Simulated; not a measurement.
The input:

```
crystal:
  lattice:
    - [4.0487832646, 0.0, 0.0]
    - [-2.0243916323, 3.5063491615, 0.0]
    - [0.0, 0.0, 5.5300300817]
  atoms:
    - { symbol: Al, position: [0.3333333333, 0.6666666667, 0.25] }
    - { symbol: Al, position: [0.6666666667, 0.3333333333, 0.75] }
    - { symbol: P, position: [0.6666666667, 0.3333333333, 0.25] }
    - { symbol: P, position: [0.3333333333, 0.6666666667, 0.75] }
kpoints:
  mp_grid: { grid: [6, 6, 4] }
hamiltonian:
  xc: pbe0
scf:
  occupations: { method: fermi_dirac, width: 0.02 }
  n_extra_bands: 5
output:
  forces: true
  stress: true
  eigenvalues: true
```

Run as:
```bash
dft run input.yaml --threads 2 --pin off --max-ram 2211MiB --backend cpu --events-out ev --progress --plain --runs-dir out
```

What does the calculation give for the electronic structure?

There is a gap; over the k points computed it is 0.80 eV (indirect; the smallest direct gap is 1.01 eV). Within the window shown, the tallest peak of the filled states lies 3.5 eV under the valence-band top, at about 2.9 states per eV and cell.

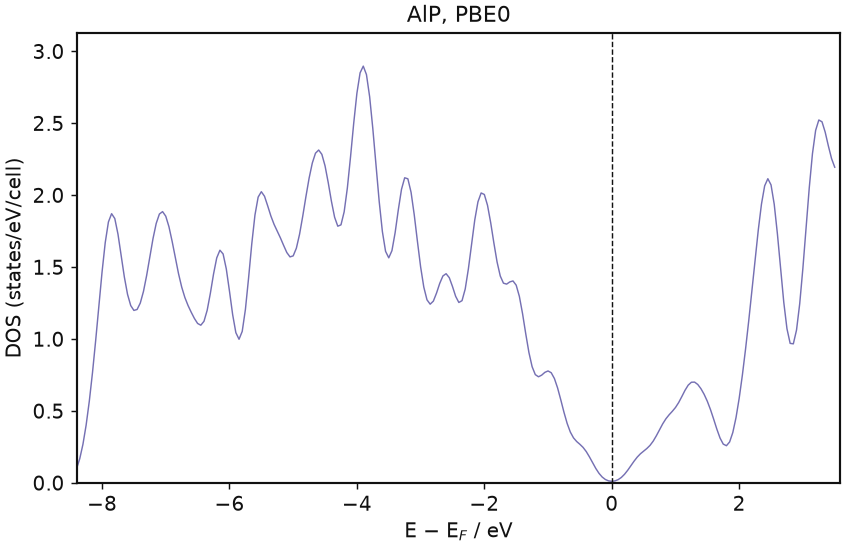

Density of states. Energies are counted from the Fermi level. The curve is built from the levels of the k mesh with Gaussians 0.4 eV wide, which also blur the band edges.

The PBE0 single point behind this (4 atoms in its input) needed 2.5 min of wall time on 2 threads (processor not recorded). The program was a development build.
